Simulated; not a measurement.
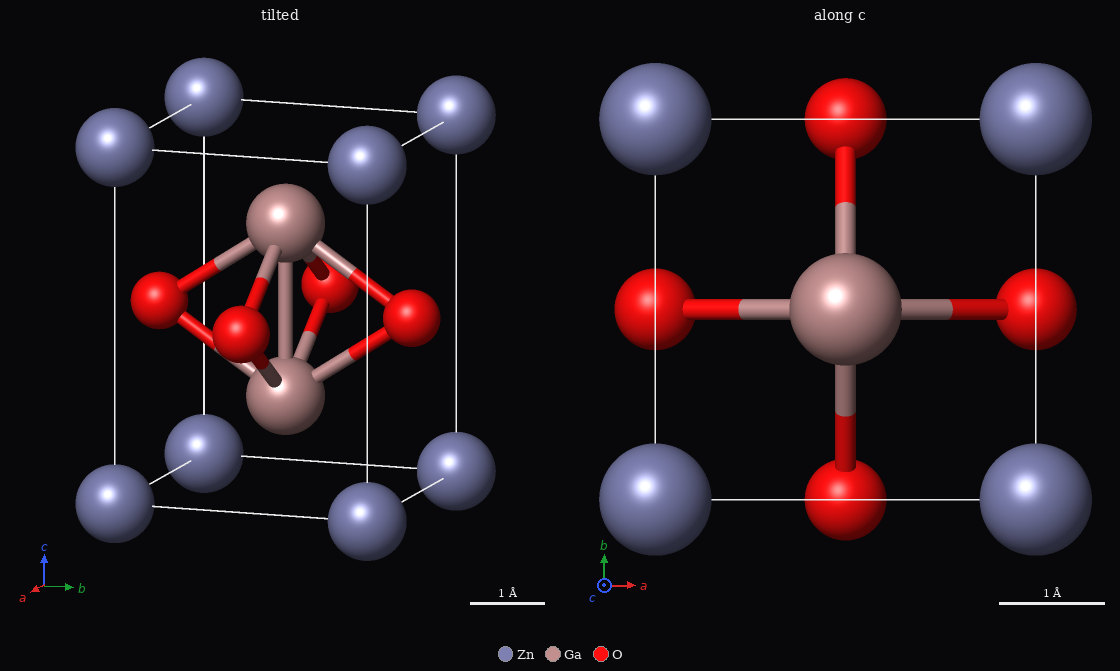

Structure drawing (ball-and-stick), viewed slightly off an axis and along the c axis. The parallelepiped is the conventional unit cell. Cell: a = 3.64 Å, b = 3.64 Å, c = 4.95 Å, α = 90.00°, β = 90.00°, γ = 90.00°.

Starting structure: a structure type filled with these elements by a generator (whether the compound takes this form wasn't checked). Earlier steps of the study may have refined or changed the cell and positions. It was run through an electronic-structure code as a DFT input.

> Give a description of the structure.

Formula: ZnGa2O2. The symmetry is that of P4/mmm (No. 123), on a primitive tetragonal lattice. It has 5 atoms to the cell (1 Zn, 2 Ga, 2 O). Coordination numbers (contacts within bonding distance): Ga 6 and O 4.

The calculation used an electronic-structure code, DFT PBE, scalar-relativistic, plane waves, PAW, with plane-wave cutoff 420 eV, k-point mesh 10×10×8, Gaussian smearing of 0.1 eV, no spin polarisation.

> How large a gap does the method give, if there is one?

No gap: in this calculation bands cross the Fermi level.

> How charged are the atoms, by the Bader scheme?

Zn +0.20 e; Ga +1.00 e; O -1.10 e.

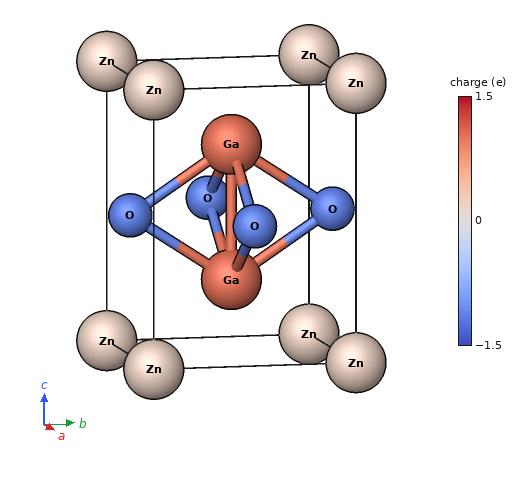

The atoms coloured by those charges. The run's cell of 5 atoms is drawn.

> Do the forces and the stress vanish for this geometry?

Yes. All forces vanish to within 0.01 eV/Å. The pressure is 0.0 GPa, close to zero.

Cost: the PBE single point behind this (5 atoms in its input) took 63 s on one thread of Intel Xeon at 2.7 GHz, with a peak memory of 0.55 GiB. Launch command: `dft run input.yaml --threads 1 --pin off --max-ram 2560MiB --backend cpu --events-out ev --progress --plain --runs-dir out`. The host was shared, and the program was a development build.
